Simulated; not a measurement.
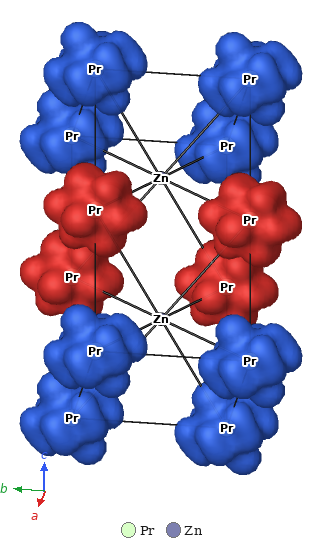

PrZn. Isosurfaces of the spin density at +0.06 (blue) and −0.06 e/Å³ (red), seen at an oblique angle. Sticks mark near contacts.

Space group Pm-3m; started from the CsCl prototype; the SCF solution may not be the lowest one; Hubbard U of 7 eV on Pr f only; spin-polarised.

The calculation used an electronic-structure code, DFT PBE+U, scalar-relativistic, plane waves, PAW.

### Which atoms carry the moments, and with what signs?

The spin density sits on Pr: +2.1 μB and −2.1 μB in one cell of 4 atoms: antiferromagnetic in this solution, which needn't be the ground state, with some nearest magnetic neighbours parallel and some opposed. The cell of the calculation (4 atoms) carries 0.0 μB of net spin moment.

Cost: the PBE+U single point behind this (4 atoms in its input) needed 26 s (wall time) on 4 threads of Arm Neoverse V1, with a peak memory of 0.95 GiB. The host was shared, so the time is rough. The program was a development build.
